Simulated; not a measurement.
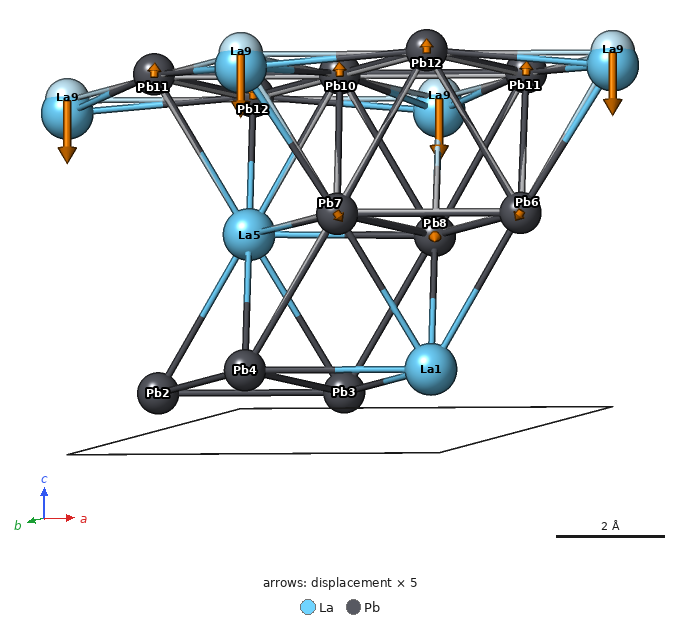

A constrained relaxation of a slab of composition LaPb3 (cut from the Pm-3m phase). The starting structure is drawn faded, the final one solid; orange arrows show the displacements, 5 times their true length.

Style: ball-and-stick. Shown: the cell of the calculation, outlined in the plane, without the vacuum, from a free direction.

The slab is the (1 1 1) face of LaPb3. 4 atoms are held fixed.

Computed with DFT PBEsol, scalar-relativistic, plane waves, PAW. (plane-wave cutoff 420 eV; k-point mesh 6 × 6 × 1; occupations gaussian; smearing width 0.1 eV; no spin polarisation; dipole correction; atoms relaxed in a fixed cell; force threshold 0.03 eV/Å; at most 70 steps)

Atoms of which element are displaced furthest, and by how much?

Answer. Lanthanum: up to 0.24 Å, against 0.06 Å for lead.

What happened in the run?

Answer. The atom that moves furthest is La9 (0.24 Å along the normal (−c)). Largest moves by element: La 0.24 Å, Pb 0.06 Å. The cell doesn't change. Near-neighbour distances that change, for instance: Pb6–La9 3.452 → 3.305 Å, Pb6–Pb11 3.452 → 3.522 Å, Pb6–Pb7 3.452 → 3.502 Å, Pb6–Pb7 (another image) 3.452 → 3.402 Å. After 2 geometry steps the energy has fallen by 0.131 eV per cell of the calculation. The largest force component left free by the constraints goes from 0.86 to 0.029 eV/Å.

Cost: the PBEsol relaxation behind this (12 atoms in its input) took 20 s on 4 threads of AMD EPYC 9R45 (Zen 5), with a peak memory of 2.2 GiB. Launch command: `dft run input.yaml --threads 4 --pin off --max-ram 10240MiB --backend cpu --events-out ev --progress --plain --runs-dir out`. The host was shared, so the time is rough. The program was a development build.
